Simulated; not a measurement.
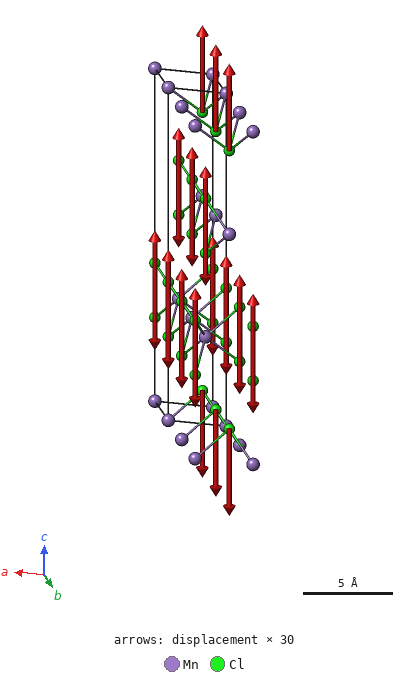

A relaxation of solid MnCl$_{2}$ (built on the 3R molybdenite_160 type). The starting structure is drawn; red arrows show the displacements (the part carried along by the change of the cell is left out), magnified 30 times.

A ball-and-stick model of the conventional cell (3 times the calculation's cell), repeated 1 × 3 × 1 with one cell outlined, seen from a free direction. Lengths and directions refer to the drawn axes.

Case: 3R molybdenite type (R3m, No. 160).

These are results of DFT PBE, scalar-relativistic, plane waves, PAW, not measurements. Settings: plane-wave cutoff 420 eV; k-point mesh 12 × 12 × 12; occupations gaussian; smearing width 0.02 eV; collinear spin; cell and atoms relaxed; force threshold 0.01 eV/Å; at most 80 steps.

Which element moves most?

Chlorine: up to 0.17 Å, against 0.00 Å for manganese.

What happened in the run?

Over 7 accepted moves (8 points after the start) the energy falls by 0.107 eV per cell of the calculation. Largest force component: 0.31 eV/Å at the start, 0.00025 eV/Å at the end. Pressure: 2.45 GPa at the start and 0.03 GPa at the end. At 1 point the geometry stayed and the basis and grid were re-selected for the new cell (energy shift of 2.0 meV per cell of the calculation at most each time). The largest moves relative to the cell, 0.17 Å, are those of Cl atoms. Mn stays in place. The drawn cell changes as follows: a = b 3.407 → 3.556 Å (+4.4 %), c 19.785 → 21.137 Å (+6.8 %); the volume changes by +16.4 %. Among the contacts that change: Cl–Mn 2.547 → 2.576 Å. Among the angles between lasting bonds that change: Cl–Mn–Cl 78.9° → 74.3°, Mn–Cl–Mn 84.0° → 87.3°, Cl–Mn–Cl 84.0° → 87.3°. The space group stays R3m (No. 160). Cost: 11 min on 1 thread of Arm Neoverse V1, with other jobs on the host, peak memory 0.89 GiB.
